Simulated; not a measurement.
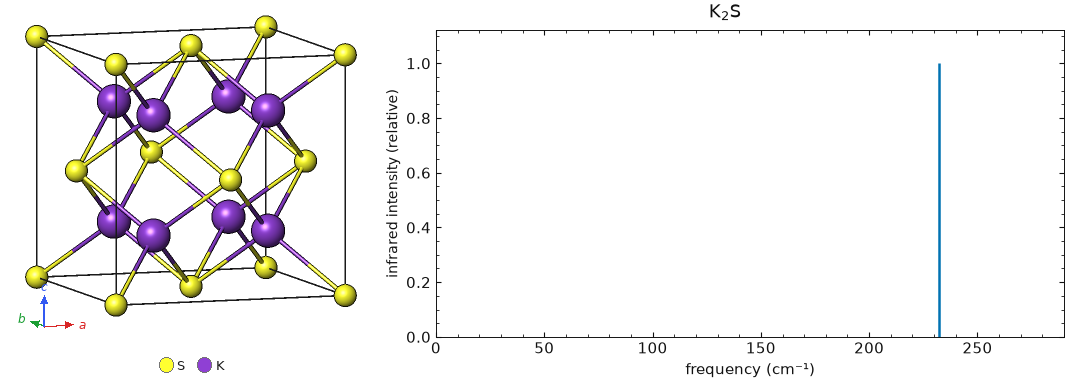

The picture above shows the infrared spectrum of the zone-centre phonons for K₂S, space group Fm-3m (No. 225) (cell built by us, not taken from a database). The spectrum is scaled to its strongest line. These are zero-field (TO) frequencies; inactive modes don't show. The conventional cell is drawn beside the plot.

The given structure:
```
S K
1.0
     0.00000    3.43500    3.43500
     3.43500    0.00000    3.43500
     3.43500    3.43500    0.00000
S K
1 2
Cartesian
  0.0000 0.0000 0.0000
  1.7175 1.7175 1.7175
  5.1525 5.1525 5.1525
```

Calculation: infrared-active and silent optical phonons at the zone centre of an insulator with atoms at rest in the given cell, intensity summed over the level, zero macroscopic field, imaginary frequencies are negative; PAW. Level: LDA, no spin polarisation.

```json
{"setting": "wave cutoff", "value": "420 eV"}
{"setting": "k mesh", "value": "8×8×8"}
{"setting": "occupations", "value": "fixed"}
{"setting": "pressure", "value": "4.4 GPa"}
```

Which are the strongest infrared lines?

The strongest infrared line is at 232.3 cm⁻¹, the only infrared-active level.

Run time: the LDA phonon run behind this needed 1.9 min of wall time on one thread (processor not recorded). The command was `dft run input.yaml --threads 1 --pin off --max-ram 1228MiB --backend cpu --events-out ev --progress --plain --runs-dir out`. The program was a development build.
